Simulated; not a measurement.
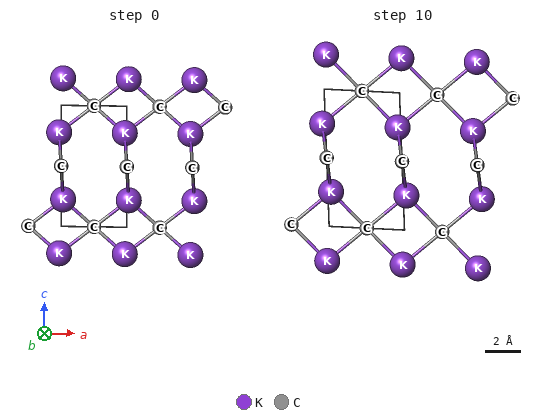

The structure of solid KC (a generated structure, set up in P2) (coarse preliminary run) before (left) and after (right) a relaxation, at one scale.

A ball-and-stick model of the cell of the calculation, repeated 2 × 1 × 1 with one cell outlined, seen along the b axis.

Computed with DFT PBE, scalar-relativistic, plane waves, PAW. Settings: plane-wave cutoff 420 eV; k-point mesh 4 × 4 × 4; occupations gaussian; smearing width 0.1 eV; collinear spin; cell and atoms relaxed; force threshold 0.04 eV/Å; at most 70 steps.

Describe what moved and what it gained.

The largest moves relative to the cell, 0.24 Å, are those of K atoms. Largest moves by element: K 0.24 Å, C 0.12 Å. The volume changes by +44.9 %, with a 3.775 → 4.340 Å (+15.0 %), b 3.908 → 4.358 Å (+11.5 %), c 6.962 → 7.899 Å (+13.5 %), β 90.8° → 94.9°. Near-neighbour distances that change, for instance: K–K 3.107 → 3.982 Å, C–K 2.374 → 2.936 Å, C–K 2.519 → 2.954 Å, C–K 2.668 → 2.939 Å. Among the angles between lasting bonds that change: K–C–K 93.0° → 84.5°, K–C–K 78.8° → 85.0°, K–C–K 100.9° → 94.9°. The space group stays P2 (No. 3). Over 8 accepted moves (10 points after the start) the energy falls by 358 meV per atom. Largest force component: 1.8 eV/Å at the start, 0.035 eV/Å at the end. The pressure goes from 10.04 to 0.16 GPa. At 2 points the geometry stayed and the basis and grid were re-selected for the new cell (energy shift of 21.1 meV per atom at most each time).

Run time: the PBE cell relaxation behind this (4 atoms in its input) took 4.3 min on one thread of Intel Xeon at 2.5 GHz (Skylake/Cascade Lake), with a peak memory of 0.47 GiB. Command: `dft run input.yaml --threads 1 --pin off --max-ram 2560MiB --backend cpu --events-out ev --progress --plain --runs-dir out`. The host was shared, so the time is rough. The program was a development build.
